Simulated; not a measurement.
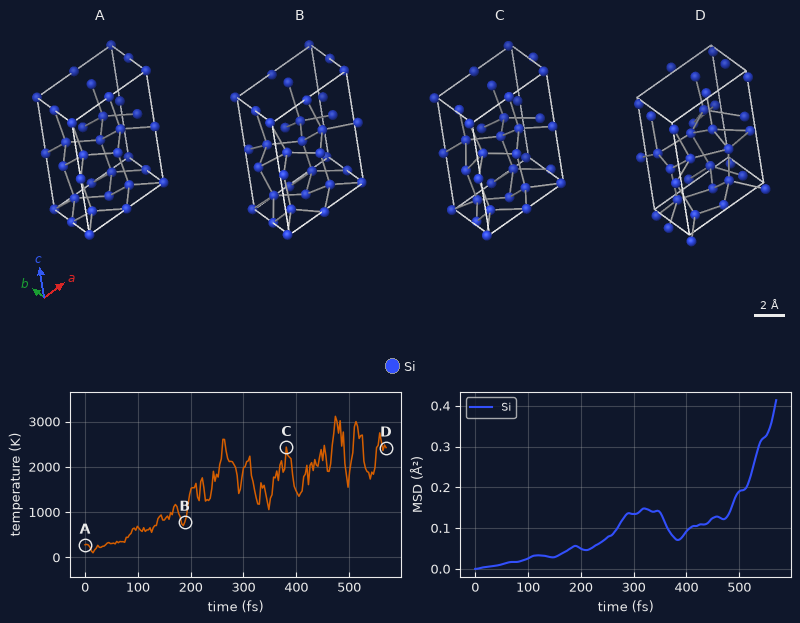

First-principles dynamics of a 16-atom cell of Si, 570 fs long. The cell was cut from the diamond crystal. Frames (A at 0 fs, B at 189 fs, C at 381 fs, D at 570 fs) and the history of the run. Style: ball-and-stick. Shown: the reduced simulation cell, slightly off an axis. Bonds to atoms that aren't drawn are left out. Lengths and directions refer to the drawn axes.

Theory: DFT PBE, scalar-relativistic, plane waves, PAW. Settings: plane-wave cutoff 420 eV; k-point mesh 2 × 2 × 2; Fermi-Dirac smearing 0.3 eV; low-accuracy preset; volume 1.1 times that of the reference cell; Langevin thermostat (NVT); set temperature 300 K, then to 3500 K over 190 steps; time step 3 fs; friction 0.02 per fs.

### Describe the run.

In the second half of the run the atoms are, in the root-mean-square, this far from where they began (common drift taken out): Si 0.40 Å. Against the typical shortest distance between atoms in the first frame, about 2.4 Å these are wide excursions, but the first-neighbour bonds of the start all hold: the network flexes, or its layers or units shift against each other, without breaking. Under the programmed temperature the kinetic temperature goes from 265 K (first eighth) to 2349 K (last eighth), with a peak of 3117 K. That is well off the final set point of 3500 K. The potential energy in the second half lies on average 269 meV per atom above the first frame.

Limits of the set-up: the k-point mesh may be coarse for a cell with partly filled bands; the program's low-accuracy preset was used.

Time and hardware: the PBE dynamics run behind this (16 atoms in its input) needed 22 min of wall time on one thread of Arm Neoverse V1. The command was `dft run input.yaml --threads 1 --pin off --max-ram 3072MiB --backend cpu --events-out ev --progress --plain --runs-dir out`. The host was shared with other jobs. The program was a development build.
